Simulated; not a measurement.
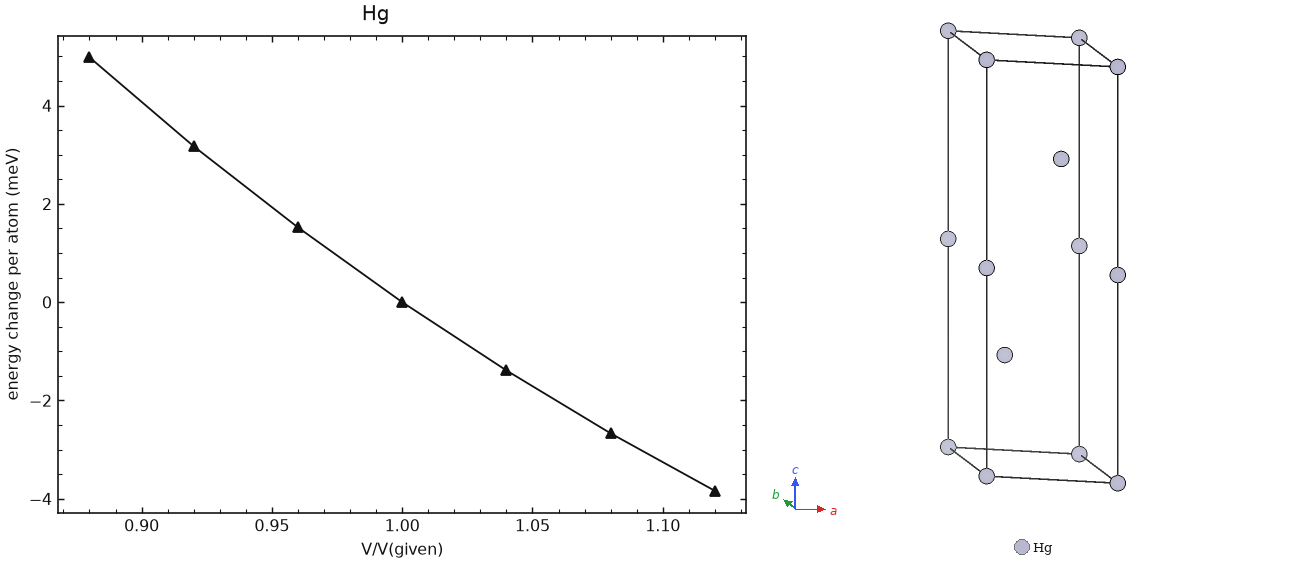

The picture above shows the energy change per atom against V/V(given) for Hg, space group P6_3/mmc (No. 194). The conventional cell is drawn beside the plot.

Structure:
```xyz
4
Lattice="6.0840 0.0000 0.0000 -3.0420 5.2689 0.0000 0.0000 0.0000 19.2873" Properties=species:S:1:pos:R:3 pbc="T T T"
Hg   -3.0420    5.2689   19.2873
Hg    0.0000    0.0000    9.6436
Hg    0.0000    3.5126    4.8218
Hg    3.0420    1.7563   14.4654
```

How it was computed, with an electronic-structure code: plane-wave DFT, scalar-relativistic PAW made under PBE with cores redone for the functional, no dispersion; the given relaxed cell is scaled uniformly, energy at zero smearing counts from the unscaled cell, pressure at the given Fermi-Dirac smearing is positive in compression. Level: BLYP, no spin polarisation.

| setting | value |
| --- | --- |
| wave cutoff | 420 eV |
| smearing width | 0.1 eV |
| k mesh | 7×7×2 |

V(given) is 154.57 Å³/atom.

Q: What does the energy change per atom do across the range?

A: It falls from 4.98 meV at V/V(given) 0.88 to −3.84 meV at 1.12.

Keep in mind: no dispersion: the cell expands far past the measured one; the volumes run don't bracket the minimum of the energy, so any equilibrium value is extrapolated.

Timing: 7 timed runs behind this (BLYP equation of state; inputs of 4 atoms) took 4 to 7.5 s of wall time each (median 5.4 s), on 2 threads of Intel Xeon 6975P-C (Granite Rapids). Launch command: `dft run input.yaml --threads 2 --pin off --max-ram 5120MiB --backend cpu --events-out ev --progress --plain --runs-dir out`. The hosts were shared, so the times are rough. The program was a development build.
